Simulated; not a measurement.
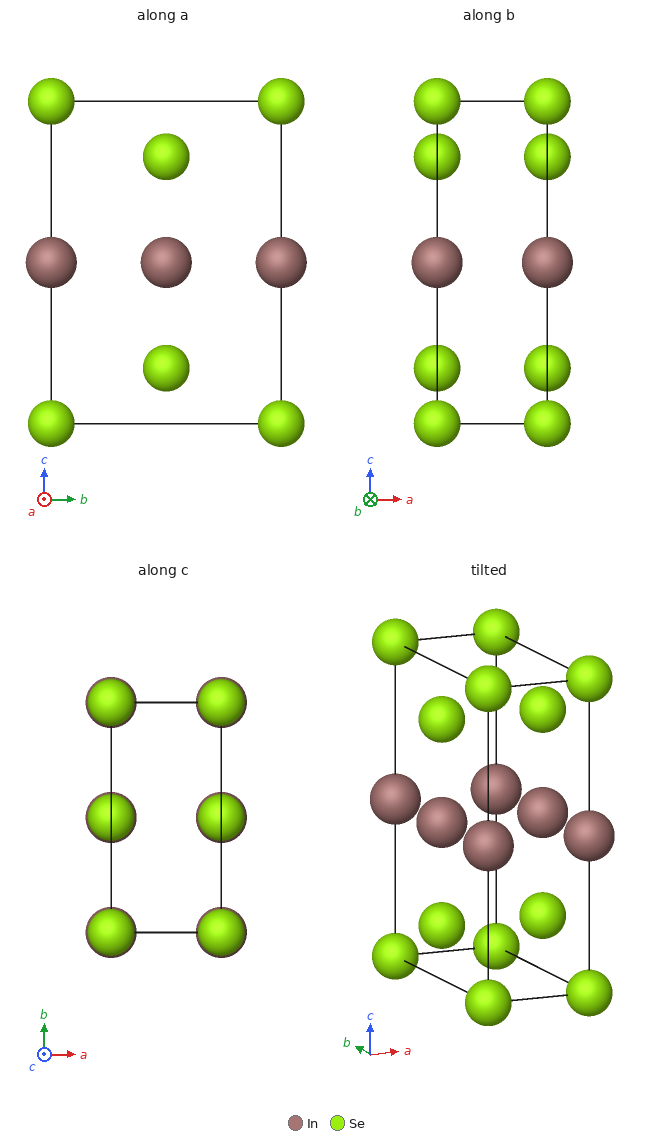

This spheres-only model is shown along the a axis, along the b axis, along the c axis and slightly off an axis. Atoms at the boundary of the conventional unit cell (the box) are drawn once for each face, edge or corner they touch.

Lattice parameters: a = 2.847 Å, b = 5.936 Å, c = 8.318 Å, α = 90.00°, β = 90.00°, γ = 90.00°. Put a along x and b in the xy plane.

**Transcribe the picture into a POSCAR file, with free fractional coordinates to two decimals.**

```
In Se
1.0
     2.847    0.000    0.000
     0.000    5.936    0.000
     0.000    0.000    8.318
In Se
2 3
Direct
  0.00 0.50 0.50
  0.00 0.00 0.50
  0.00 0.50 0.17
  0.00 0.50 0.83
  0.00 0.00 0.00
```

The structure was taken from a random cell made by a generator, so it need not be a real form of the compound. A relaxation with the program, DFT PBE, scalar-relativistic, plane waves, PAW gave the geometry drawn.

Timing: a run of the PBE cell relaxation behind this (5 atoms in its input) needed 3.7 min on one thread of AMD EPYC 7R13 (Zen 3), with a peak memory of 0.87 GiB. The host was shared, so the time is rough. The program was a development build.
